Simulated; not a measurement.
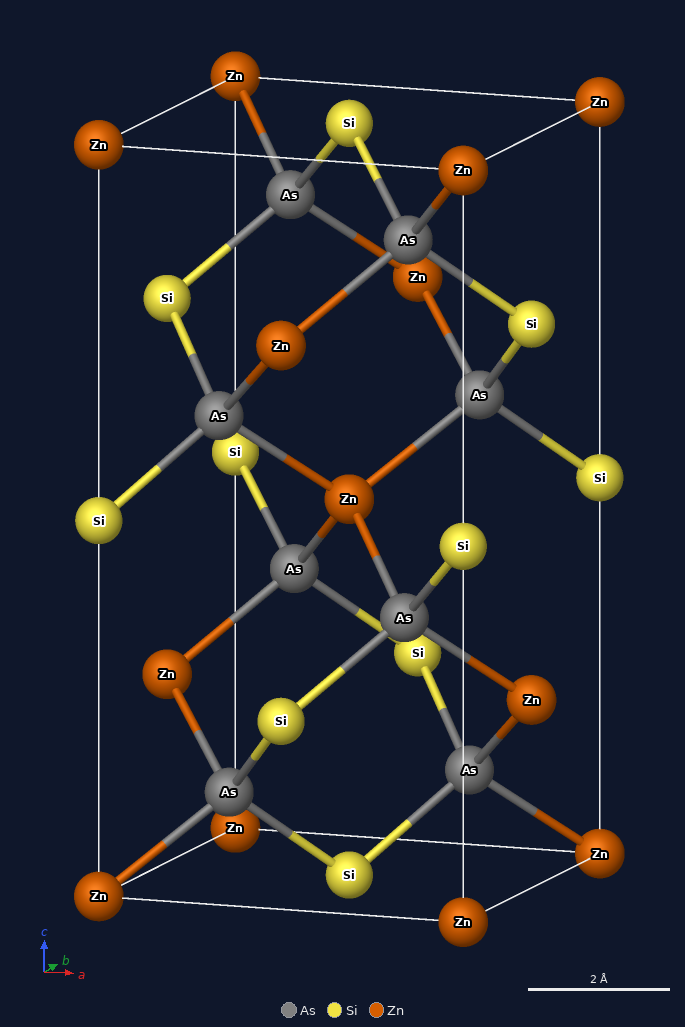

Shown here is a ball-and-stick view of the crystal, taken slightly off an axis. Thin lines show the conventional unit cell, with boundary atoms drawn in all their periodic places. Cell: a = 5.56 Å, b = 5.56 Å, c = 10.93 Å, α = 90.00°, β = 90.00°, γ = 90.00°.

Provenance: a generated cell, made by putting these elements into a known structure type (the compound may or may not exist in this form); not relaxed. It was the input of a calculation with the program.

**What can be read from this drawing?**

Chemical formula ZnSiAs2. Space group: I-42d (No. 122). Lattice: body-centred tetragonal. Type of structure: chalcopyrite. The cell has 16 atoms, namely 4 Zn, 4 Si, 8 As. Each As atom has two Si and two Zn in a tetrahedral arrangement (about 2.3 Å to Si, 2.4 Å to Zn) around it. Si sits among four As in a tetrahedral arrangement at about 2.3 Å. The Zn atoms are each bonded to four As in a tetrahedral arrangement at about 2.4 Å. The bonds build a three-dimensional framework.

Calculation details: DFT, PAW plane waves, PBE; wavefunction cutoff 420 eV, k-points about 0.25 Å⁻¹ apart, Gaussian smearing of 0.14 eV, no spin polarisation.

**Metal or not?**

A semiconductor at this level, with a gap of 1.20 eV on the k-mesh.

**Predict the Bader charges.**

Zn +0.51 e; Si +1.22 e; As -0.86 e.

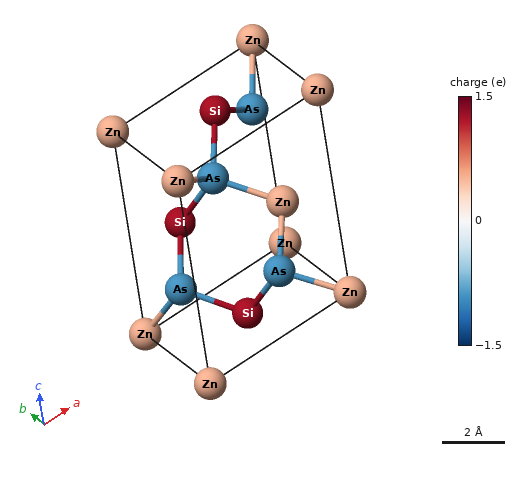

The atoms coloured by those charges. The run's cell of 8 atoms is drawn, so axes and origin can differ from the first picture.

**Does the calculation find this structure at rest?**

No. The largest force is 0.16 eV/Å, on As. The pressure is 3.9 GPa, so the cell would expand.

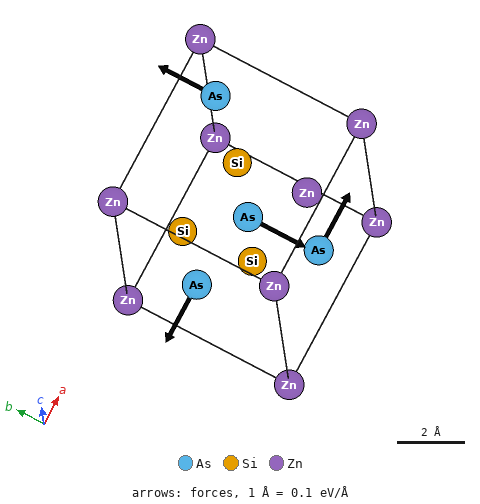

The forces as arrows. The run's cell of 8 atoms is drawn, so axes and origin can differ from the first picture.

Time and hardware: the run behind this (8 atoms in its input) took 93 s on one thread (processor not recorded). The program was a development build.
